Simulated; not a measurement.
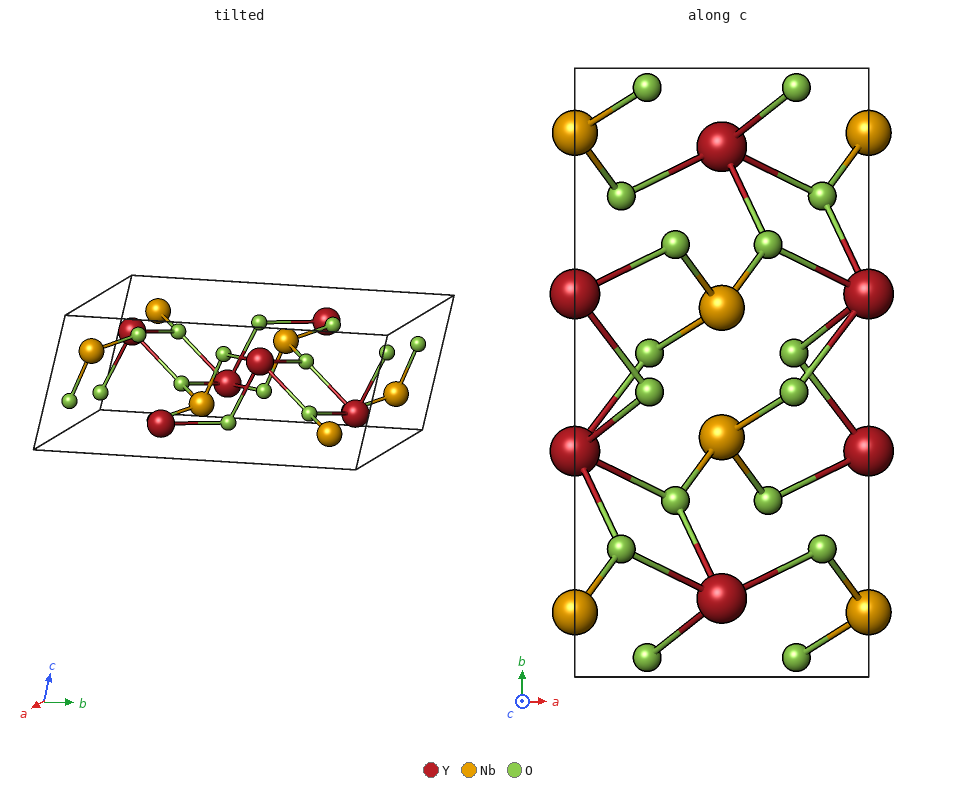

An orthographic ball-and-stick view of the structure, slightly off an axis and along the c axis. Atoms at the boundary of the conventional unit cell (the box) are drawn once for each face, edge or corner they touch. Cell: a = 7.14 Å, b = 11.11 Å, c = 5.15 Å, α = 90.00°, β = 131.36°, γ = 90.00°.

Note that this is a generated cell, made by putting these elements into a known structure type (the compound may or may not exist in this form), and that it hasn't been relaxed. A calculation with the program used it as input.

Question: State composition, symmetry and coordination.

Answer: It has the composition YNbO₄. Its lattice is base-centred monoclinic, its space group C2/c (No. 15). Counting shared atoms by their share gives 4 Y, 4 Nb, 16 O, or 24 atoms. The coordination, counted out to bonding distance, is Y 8, Nb 4 and O 3. Some metal-metal contacts may not be counted.

All computed values are from DFT, PAW plane waves, r2SCAN. Settings: 500 eV cutoff, k-points about 0.27 Å⁻¹ apart, Fermi-Dirac smearing of 0.065 eV, no spin polarisation.

Question: What is the band gap, if any?

Answer: An insulator at this level, with a gap of 3.98 eV on the k-mesh.

Question: State the Bader charges by element.

Answer: Y +2.32 e; Nb +2.80 e; O -1.31 to -1.25 e.

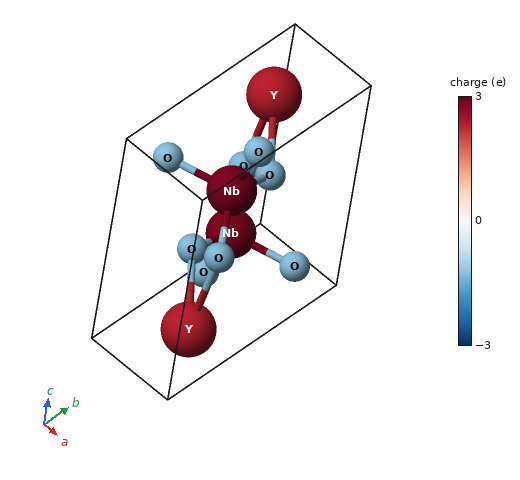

The atoms coloured by those charges. The run's cell of 12 atoms is drawn, so axes and origin can differ from the first picture.

Question: Is this the optimised geometry for these settings?

Answer: No. The largest force is 0.47 eV/Å, on O. The pressure is -7.5 GPa, so the cell would contract.

Run time: the run behind this (12 atoms in its input) needed 5.1 min of wall time on one thread (processor not recorded). The program was a development build.
